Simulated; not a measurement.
SnO

Input

```
crystal:
  lattice:
    - [0.0, 2.7894611728, 2.5393584835]
    - [2.7894611728, 0.0, 2.5393584835]
    - [2.7894611728, 2.7894611728, 0.0]
  atoms:
    - { symbol: Sn, position: [0.0, 0.0, 0.0] }
    - { symbol: O, position: [0.25, 0.25, 0.25] }
kpoints:
  mp_grid: { grid: [8, 8, 8] }
  band_path:
    path:
      - [0.0, 0.0, 0.0]
      - [-0.5, -0.5, 0.0]
      - [-0.375, -0.375, 0.25]
      - [-0.375, 0.0, 0.375]
      - [0.0, 0.0, 0.5]
      - [-0.5, -0.25, 0.25]
      - [-0.5, -0.4, 0.1]
      - [0.25, -0.25, -0.5]
    npoints: 1
hamiltonian:
  xc: pbe
scf:
  occupations: { method: fermi_dirac, width: 0.02 }
  n_extra_bands: 4
output:
  forces: true
  stress: true
  eigenvalues: true
  write_density: true
  write_potential: true
  elf: true
  volumetric_format: npy
```

Run with:

```sh
dft run input.yaml --threads 2 --pin off --max-ram 2211MiB --backend cpu --events-out ev --progress --plain --runs-dir out
```

Below, planes, directions and counts refer to the conventional cell (a = 3.94 Å, b = 3.94 Å, c = 5.08 Å, α = 90.00°, β = 90.00°, γ = 90.00°).

Space group I-4m2; started from the zincblende prototype, which need not be the ambient phase; changed on purpose from its base cell (epitaxial xy strain +3.0%); computed pressure about 2 GPa in this cell.

These are results of DFT, PBE, plane waves, PAW, not measurements.

In a PAW calculation such maps are meaningful between the atoms, not at the nuclei.

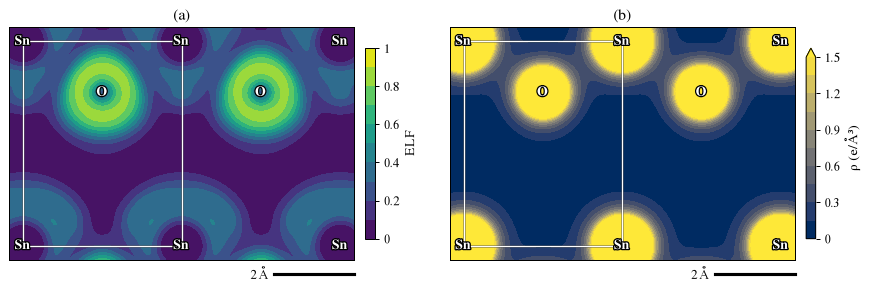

Figure 1. (a) ELF; (b) valence pseudo-density on the (010) plane of the conventional cell.

> Describe what can be read from this map.

- The plane passes through Sn and O nuclei.
- Sn–O (2.35 Å): the density is about 0.38 e/Å³ at the midpoint; the ELF is about 0.20 at the midpoint: no shared electron pair shows on this line.
- Between the atoms the lowest density in this plane is 0.02 e/Å³.

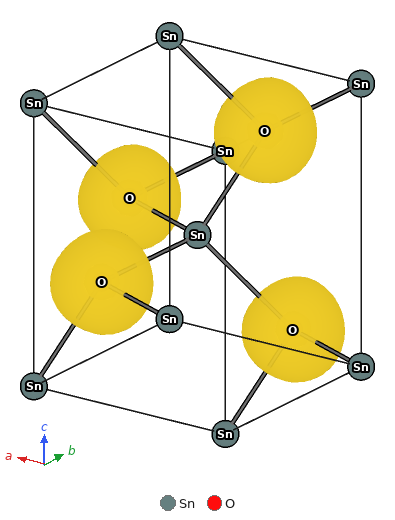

Figure 2. Isosurface of the electron localisation function at 0.65 (yellow), seen at an oblique angle. Core shells and regions of very low density are left out. Sticks mark near contacts.

> Describe the localisation domains.

The surface consists of two regions wrapped around O (the valence shell of each), counted in one cell of 4 atoms. Any copies at cell faces, edges or corners count once.

Run time: the PBE single point behind this (2 atoms in its input) took 6.5 s of wall time on 2 threads (processor not recorded). The program was a development build.
